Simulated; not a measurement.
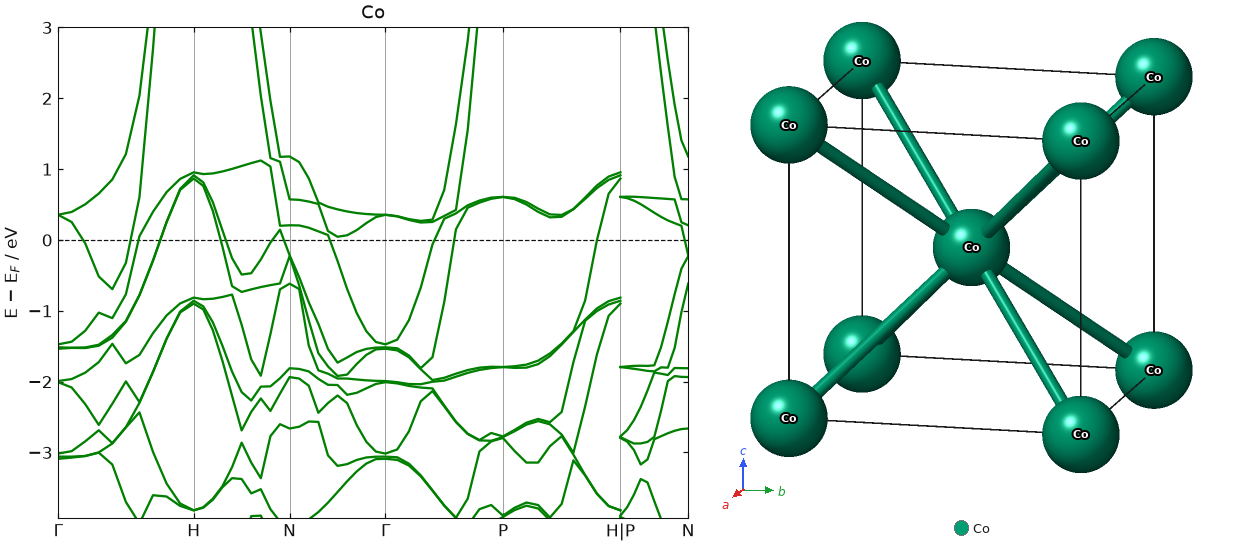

Band structure of Co, space group Im-3m, 1 atom in the cell, bcc type, beside the structure. Level of theory: DFT PBE, spin-orbit coupling, plane waves, PAW, 20×20×20 k mesh, 420 eV cutoff. Energies are counted from the Fermi level.

A metal: 4 spinor bands cross the Fermi level along this path. Bands cross the Fermi level on every line of the path. At N the nearest levels lie 0.21 eV below and 0.21 eV above the Fermi level.

The run is magnetic, with a net spin moment of 1.7 μB a cell, so time reversal doesn't pair the spinor levels.

Time and hardware: the PBE single point with spin-orbit coupling behind this needed 54 s (wall time) on 4 threads (processor not recorded). The program was a development build.
